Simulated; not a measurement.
This input was run:

```yaml
crystal:
  lattice:
    - [0.0, 3.10300365, 3.10300365]
    - [3.10300365, 0.0, 3.10300365]
    - [3.10300365, 3.10300365, 0.0]
  atoms:
    - { symbol: Ti, position: [0.0, 0.0, 0.0] }
    - { symbol: Se, position: [0.25, 0.25, 0.25] }
hamiltonian:
  xc: r2scan
  pseudopotentials: { kind: paw }
kpoints:
  mp_grid: { grid: [8, 8, 8] }
scf:
  occupations: { method: fermi_dirac, width: 0.05 }
  n_extra_bands: 6
output:
  forces: true
  stress: true
  eigenvalues: true
  dos: { projected: true, de: 0.05, nscf_kmesh: { grid: [12, 12, 12] } }
  write_density: true
  write_potential: true
  elf: true
  volumetric_format: npy
```

System: zincblende TiSe, space group F-43m (No. 216), 2 atoms in the primitive cell.

Computed with an electronic-structure code: r2SCAN, built-in PAW, no spin polarisation, no spin-orbit coupling, 8×8×8 k mesh in the self-consistent step, 500 eV cutoff, Fermi-Dirac smearing of 0.05 eV.

Predict the main features of the density of states.

It is a metal. The density of states is about 5.7 per eV and cell at the Fermi level (mean within 0.1 eV) and changes fast nearby: within 0.3 eV it runs from 2.3 to 7.2 per eV and cell. Over the range shown, the centre of the Ti d weight lies 0.1 eV above the Fermi level, and about 27 % of the shell is filled. The tallest peak in the window is at −3.9 eV.

The density of states comes from the program's own step for it, whose mesh and broadening can differ from those of the self-consistent step. Spin-orbit coupling is left out, which matters for Se. The PAW data sets were made with another functional. With so many states at the Fermi level a magnetic or distorted state may lie lower. The cell is at −11 GPa in this functional. The cell was built from a pattern and not relaxed, so its bond lengths can be off.

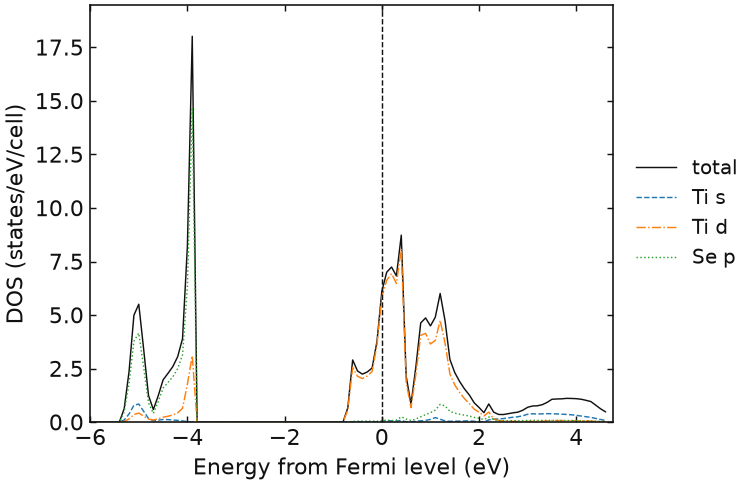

Density of states. Energies are counted from the Fermi level. The partial curves are projected on Löwdin-orthogonalised atomic shells.

Time and hardware: the run behind this (2 atoms in its input) needed 12 s on 2 threads of Arm Neoverse V1, with a peak memory of 0.56 GiB. The command was `dft run input.yaml --threads 2 --pin off --max-ram 5632MiB --backend cpu --events-out ev --progress --plain --runs-dir out`. The host was shared, so the time is rough. The program was a development build.
